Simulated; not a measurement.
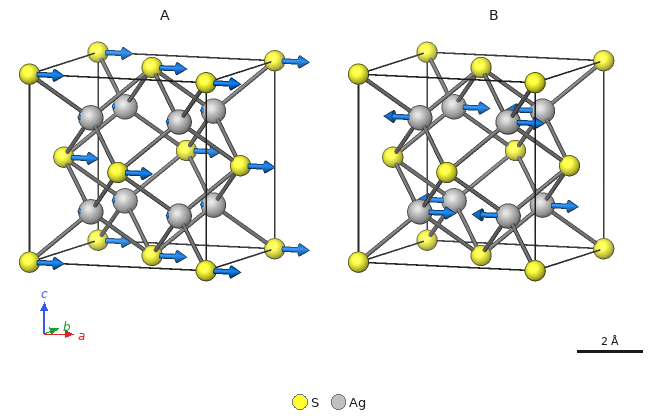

Modes of a crystal of Ag2S (a generated structure) at a fixed volume, space group Fm-3m (No. 225), at the zone centre (one member of each degenerate set). The blue arrows give the relative displacements of the atoms. Style: ball-and-stick. Shown: the conventional cell (4 times the calculation's cell), slightly off an axis. Lengths and directions refer to the drawn axes.

These are results of DFT PBEsol, scalar-relativistic, plane waves, PAW, not measurements.

The frequencies depend somewhat on the k-mesh and the smearing.

> Which are infrared-active and which Raman-active?

A is T₁u, infrared-active by symmetry (153 cm⁻¹). B is T₂g, Raman-active by symmetry (122 cm⁻¹). The crystal has a centre of inversion, so no mode is both. In a metal the free carriers screen the infrared response.

Time and hardware: the PBEsol phonon run behind this took 1.8 min of wall time on one thread of Arm Neoverse N1, with a peak memory of 0.79 GiB. The host was shared, so the time is rough. The program was a development build.
